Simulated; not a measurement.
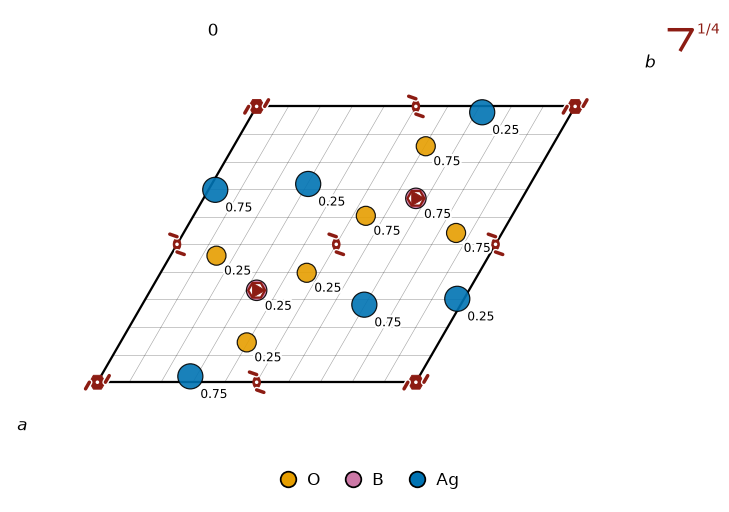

Plan of a unit cell projected along c (a down the page, b across); the numbers are heights as fractions of c, and atoms on the cell's edges are repeated. The grid marks tenths of a and b. The symmetry elements are drawn over the atoms. Symbols follow the International Tables: origin at the upper left, the third axis towards the viewer; heavy, dashed, dotted, dash-dotted and dash-dot-dot lines are mirror, in-plane glide, out-of-plane glide, diagonal (n; with arrows d) and double (e) glide planes seen edge on; arrows at the rim are 2 (full head) and 2₁ (half head) axes in the plane; the corner sign is a plane parallel to the page; fractions are heights. Handed screw axes carry their printed symbol instead of tails. Source: the geometry relaxed with the program, DFT, PAW plane waves, lda; the starting structure was generated, so it need not be a known form of this composition. Symmetry computed with spglib at a tolerance of 0.002 Å; standard conventional cell.

a = 8.124 Å, b = 8.124 Å, c = 3.041 Å, α = 90.00°, β = 90.00°, γ = 120.00°.

**What does the cell contain?**

6 O, 2 B, 6 Ag: Ag3BO3, Z = 2.

**Which space group?**

No. 176, P6₃/m, primitive hexagonal.

**Give the independent sites, coordinates to two places.**

| atom | site | symmetry | x | y | z |
| --- | --- | --- | --- | --- | --- |
| O | 6h | m.. | 0.54 | 0.14 | 0.25 |
| B | 2d | -6.. | 0.67 | 0.33 | 0.25 |
| Ag | 6h | m.. | 0.28 | 0.30 | 0.25 |

The run behind this (14 atoms in its input) took 3.9 min on 2 threads of Arm Neoverse V1. The command was `dft run input.yaml --threads 2 --pin off --max-ram 3584MiB --backend cpu --events-out ev --progress --plain --runs-dir out`. The host was shared, so the time is rough. The program was a development build.
